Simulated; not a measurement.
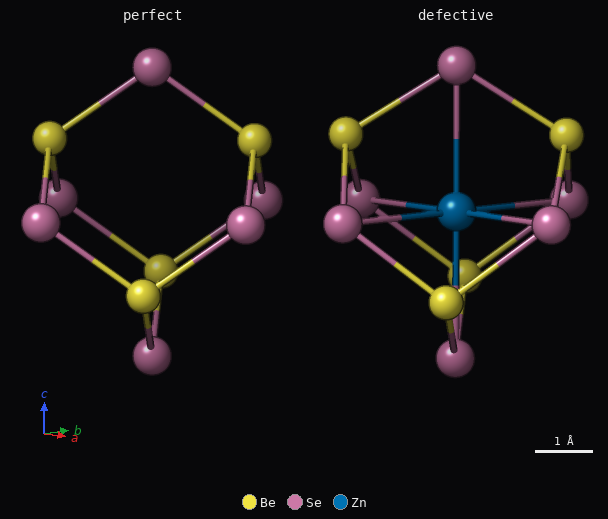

Left: perfect BeSe. Right: the same region with one point defect, after relaxing the atoms in a supercell of 64 sites. A ball-and-stick model of the atoms within 3.8 Å of one point, seen from a free direction.

Theory: DFT, PBEsol, PAW, plane waves. (plane-wave cutoff 420 eV; k-point mesh 1 × 1 × 1; mesh shifted by (0.25, 0.25, 0.25); no spin polarisation) Fermi-Dirac smearing of 0.01 eV. A uniform background neutralises the charged cell. The axes drawn are those of the host's conventional cell.

**What kind of defect was made?**

An extra zinc atom is put between the host's atoms (an interstitial).

The charge state of the cell is +2.

**What does the relaxation do around it?**

The Zn atom starts with 4 Be at 2.22 Å, 6 Se at 2.56 to 2.57 Å around its place and ends with 4 Be at 2.38 to 2.39 Å, 6 Se at 2.60 to 2.61 Å. Of the host's atoms, a beryllium atom moves furthest from its site, by 0.18 Å.

Limits of the set-up: the cell is charged, on a uniform background, and energies carry no finite-size correction.

Cost: the PBEsol relaxation behind this (65 atoms in its input) took 15 s (wall time) on one NVIDIA GB300 GPU, with 8 threads of Arm Neoverse V2. The command was `dft run in.yaml --threads 8 --pin off --max-ram 118750MiB --runs-dir r --events-out ev --progress --plain --backend cuda --devices 0,`. The machine was shared, and the program was a development build.
